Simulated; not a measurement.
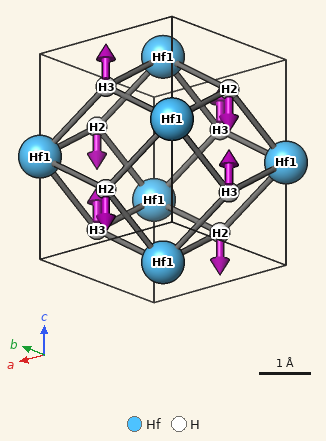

Normal modes of a crystal of HfH2 (a generated structure), at the zone centre. The optical levels lie at 1025 (×2), 1106, 1213 (×2), 1341 cm⁻¹. One mode is drawn. The purple arrows give the relative displacements of the atoms. Style: ball-and-stick. Shown: the conventional cell (2 times the calculation's cell), from a free direction. Lengths and directions refer to the drawn axes.

Method: DFT PBE, scalar-relativistic, plane waves, PAW. Settings: plane-wave cutoff 420 eV; k-point mesh 18 × 18 × 18; occupations fermi dirac; smearing width 0.15 eV; no spin polarisation.

The frequencies depend somewhat on the k-mesh and the smearing.

**To which level does it belong?**

The level at 1341 cm⁻¹. This is the B₁g mode, the highest optical level, Raman-active by symmetry. The Hf atoms stay at rest; all motion is along c; atoms of one kind move against one another, with no net shift of their sublattice.

Timing: the PBE phonon run behind this needed 2.7 min of wall time on one thread of Arm Neoverse V2, with a peak memory of 1.4 GiB. The host was shared with other jobs. The program was a development build.
